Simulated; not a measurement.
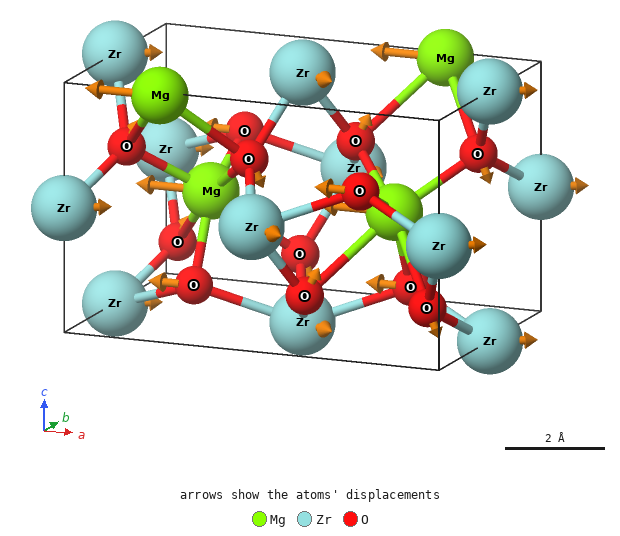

One vibrational mode of a crystal of MgZrO$_{3}$ (a generated structure) at the zone centre. The orange arrows are the displacements of the atoms (eigenvector over the root of the mass), of arbitrary overall length and sign. The picture is a ball-and-stick view of the conventional cell (2 times the calculation's cell), seen slightly off an axis. Lengths and directions refer to the drawn axes.

These are results of an electronic-structure code, DFT PBE, scalar-relativistic, plane waves, PAW, not measurements. Settings: plane-wave cutoff 420 eV; k-point mesh 4 × 6 × 6; occupations fixed; no spin polarisation.

Frequencies are those without the non-analytic (LO–TO) term.

Q: Give the symmetry, activity and frequency of this mode.

A: This is the B₁ mode at 242 cm⁻¹, optical level 9 of 26, counted from below (close levels taken together), infrared- and Raman-active by symmetry. The kinetic energy is shared as Mg 53 %, Zr 28 %, O 19 %. Its infrared intensity is 0.36 (D/Å)²/amu.

Cost: the PBE phonon run behind this took 17 min of wall time on one thread of AMD EPYC 9R45 (Zen 5), with a peak memory of 2.1 GiB. The host was shared, so the time is rough. The program was a development build.
